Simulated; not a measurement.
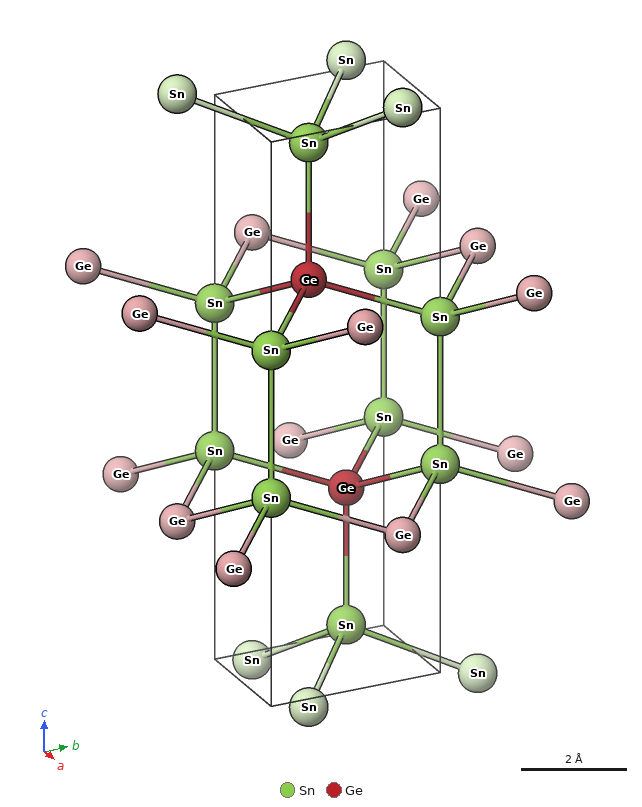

The figure gives a ball-and-stick picture of the atoms, viewed slightly off an axis. One conventional unit cell is framed, with atoms on its boundary repeated. Neighbours across the faces are drawn wherever a bond reaches them, in fainter colours. Cell: a = 4.50 Å, b = 4.50 Å, c = 11.06 Å, α = 90.00°, β = 90.00°, γ = 120.00°.

Its origin is a structure type filled with these elements by a generator (whether the compound takes this form wasn't checked). Earlier steps of the study, as a rule a relaxation of our own, may have changed the cell and positions, so they can lie some per cent off the listed ones. It was the input of a calculation with the program.

### In words:

The structure is one of Sn₂Ge. It belongs to space group P-3m1 (No. 164) and has a primitive hexagonal lattice. The cell comprises 2 formula units: 4 Sn, 2 Ge. Around each Ge lie four Sn in a tetrahedral arrangement at about 2.7 Å. Sn takes two kinds of site: 2c with three Ge and one Sn in a tetrahedral arrangement (about 2.7 Å to Ge, 2.9 Å to Sn); 2d with three Sn and one Ge in a tetrahedral arrangement (about 2.8 Å to Sn, 2.7 Å to Ge). The bonds build a three-dimensional framework.

Calculation details: unnamed code, DFT PBE, scalar-relativistic, plane waves, PAW; a cutoff energy of 420 eV, a 12×12×4 mesh of k-points, Gaussian smearing of 0.1 eV, no spin polarisation.

### Predict the gap.

No gap: in this calculation bands cross the Fermi level.

### How charged are the atoms, by the Bader scheme?

Sn +0.06 to +0.23 e; Ge -0.29 e.

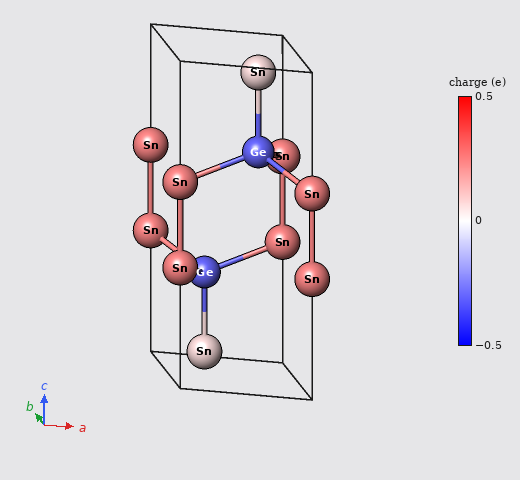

The atoms coloured by those charges. The run's cell of 6 atoms is drawn.

### Is this the optimised geometry for these settings?

Yes. All forces vanish to within 0.01 eV/Å. The pressure is 0.0 GPa, close to zero.

Cost: the PBE single point behind this (6 atoms in its input) took 39 s of wall time on 4 threads of Intel Xeon Platinum 8488C (Sapphire Rapids), with a peak memory of 1.3 GiB. The command was `dft run input.yaml --threads 4 --pin off --max-ram 8192MiB --backend cpu --events-out ev --progress --plain --runs-dir out`. The host was shared with other jobs. The program was a development build.
